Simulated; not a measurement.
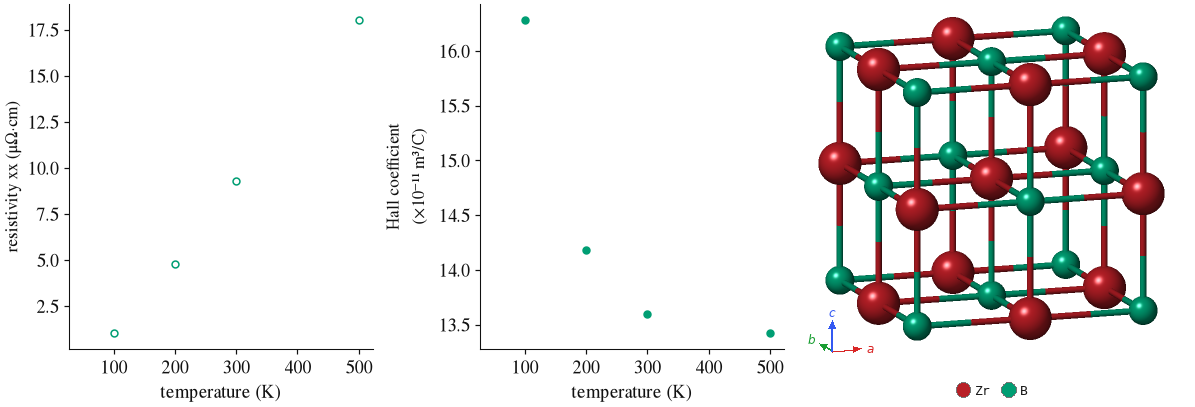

The picture above shows the resistivity xx and Hall coefficient against temperature for ZrB, space group Fm-3m (No. 225) (cell built by us, not taken from a database). The conventional cell is drawn beside the plot.

Cell as given: a = 3.439 Å, b = 3.439 Å, c = 3.439 Å, α = 60.00°, β = 60.00°, γ = 60.00°; 2 atoms.

How it was computed, with an electronic-structure code: plane-wave density functional theory, PAW datasets, Methfessel-Paxton smearing 0.2 eV: resistivity and Hall coefficient from the Boltzmann equation with scattering by harmonic phonons alone, displaced supercell. Level: PBEsol, no spin polarisation.

- PAW set: soft_2
- wave cutoff: 420 eV
- k mesh: 12×12×12
- supercell: (2, 2, 2)
- fine mesh: 24×24×24

The resistivity zz equals the resistivity xx.

The point at temperature 50 K is left out of the plot. What does the calculation give there?

```
temperature (K)  resistivity xx (μΩ·cm)  Hall coefficient (×10⁻¹¹ m³/C)
             50                     0.1                           18.41
```

Caveats: not converged in the fine mesh; small supercell, couplings not converged in it.

Cost: the PBEsol phonon run behind this took 28 s (wall time) on 8 threads of Intel Xeon 6975P-C (Granite Rapids), with a peak memory of 1.8 GiB. Launch command: `dft run input.yaml --threads 8 --pin off --max-ram 15360MiB --backend cpu --events-out ev --progress --plain --runs-dir out`. The host was shared, and the program was a development build.
